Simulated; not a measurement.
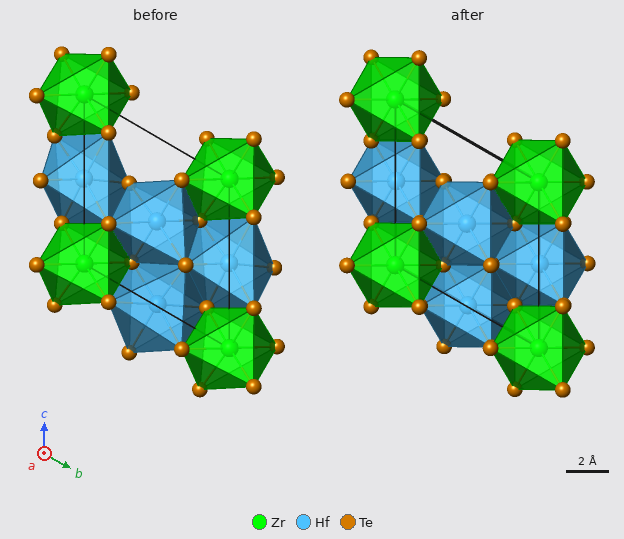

The structure of a crystal of Hf₃ZrTe₈ (a generated structure, set up in P1) (coarse preliminary run) before (left) and after (right) a relaxation, at one scale.

The picture is a polyhedral view of the cell of the calculation, seen along the a axis.

Computed with DFT PBE, scalar-relativistic, plane waves, PAW. Settings: plane-wave cutoff 420 eV; k-point mesh 4 × 3 × 3; occupations gaussian; smearing width 0.2 eV; no spin polarisation; cell and atoms relaxed; force threshold 0.025 eV/Å; at most 60 steps.

Question: Summarise the run.

Answer: A Te atom moves most relative to the cell: 0.26 Å roughly along [−1 3 1]. By element the largest moves are Te 0.26 Å, Zr 0.12 Å, Hf 0.12 Å. Cell: a 7.198 → 7.203 Å (+0.1 %), b 8.043 → 7.937 Å (−1.3 %), c 8.106 → 7.937 Å (−2.1 %), α 120.2° → 120.0°, β 89.1° → 90.0°, γ 90.0° → 90.2°. Volume −3.1 %. Among the contacts that change: Hf–Te 3.296 → 2.900 Å, Hf–Te 2.628 → 2.898 Å, Hf–Te 3.124 → 2.902 Å, Hf–Te 2.717 → 2.899 Å. Bond angles that change, for instance: Te–Zr–Te 170.8° → 179.9°, Te–Zr–Te 94.8° → 86.4°, Te–Hf–Te 78.1° → 86.4°. Within 0.06 Å the space group is P1 at the start and P-3m1 at the end; at a tighter tolerance it can be lower. Over 3 accepted moves (4 points after the start) the energy falls by 1.184 eV per cell of the calculation. The largest force component goes from 1.9 to 0.013 eV/Å. The pressure goes from −1.00 to 0.03 GPa. The SCF was repeated once at an unchanged geometry on a basis and grid sized afresh for the cell, which shifted the energy by 1.9 meV per cell of the calculation at most.

Limits of the set-up: without a dispersion correction the spacing of layers or molecules that only dispersion holds together is unreliable.

Timing: the PBE cell relaxation behind this (12 atoms in its input) needed 2.8 min on 4 threads of Arm Neoverse V2, with a peak memory of 1.8 GiB. The command was `dft run input.yaml --threads 4 --pin off --max-ram 8192MiB --backend cpu --events-out ev --progress --plain --runs-dir out`. The host was shared, so the time is rough. The program was a development build.
